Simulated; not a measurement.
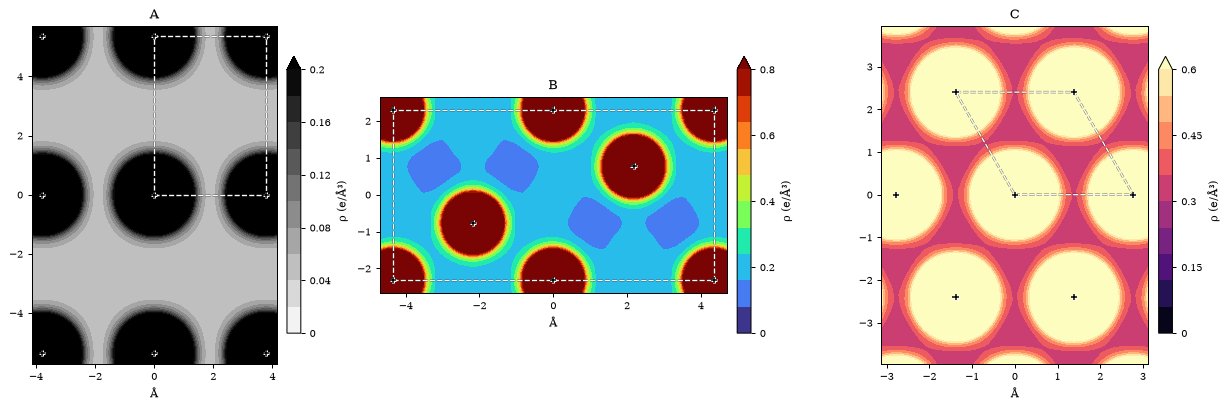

The valence electron density of 3 systems, each on a plane through atoms (crosses mark nuclei in the plane).

Theory: DFT, PBE, plane waves (420 eV) with PAW, scalar-relativistic.

System 1: Mo, the (001) plane of the conventional cell. Space group P6₃/mmc; set up as Mo, dhcp; a generated structure, not necessarily the stable one; a base cell at its own volume; computed without spin polarisation.

```
CELL_PARAMETERS angstrom
2.77395 0.00000 0.00000
-1.38698 2.40231 0.00000
0.00000 0.00000 9.65160
ATOMIC_POSITIONS crystal
Mo 0.00000 0.00000 0.00000
Mo 0.00000 0.00000 0.50000
Mo 0.33333 0.66667 0.25000
Mo 0.66667 0.33333 0.75000
```

System 2: Cu, the (110) plane of the conventional cell. Space group P6₃/mmc; set up as Cu, dhcp; a generated structure, not necessarily the stable one; changed on purpose from its base cell (volume × 1.12); computed pressure about −12 GPa in this cell; computed without spin polarisation.

System 3: Ba, the (011) plane of the conventional cell. Space group Pm-3m; set up as Ba, simple cubic; a generated structure, not necessarily the stable one; changed on purpose from its base cell (volume × 0.88).

```
Ba
1.0
     3.78919    0.00000    0.00000
     0.00000    3.78919    0.00000
     0.00000    0.00000    3.78919
Ba
1
Direct
  0.00000 0.00000 0.00000
```

### Match each panel to its system.

Panel A is system 3, Ba: the plane holds Ba. Ba–Ba (3.79 Å): the density is about 0.05 e/Å³ at the midpoint. Panel B is system 2, Cu: the plane holds Cu. Cu–Cu (2.67 Å): ρ is about 0.22 e/Å³ halfway. Panel C is system 1, Mo: the plane holds Mo. Mo–Mo (2.77 Å): the density is about 0.35 e/Å³ at the midpoint.

Run times: 3 timed runs behind this (PBE equation of state) took 3.4 to 19 s of wall time each, on one thread of Intel Xeon Platinum 8259CL (Skylake/Cascade Lake). Launch command: `dft run input.yaml --threads 1 --pin off --max-ram 3584MiB --backend cpu --events-out ev --progress --plain --runs-dir out`. The hosts were shared with other jobs. The program was a development build.
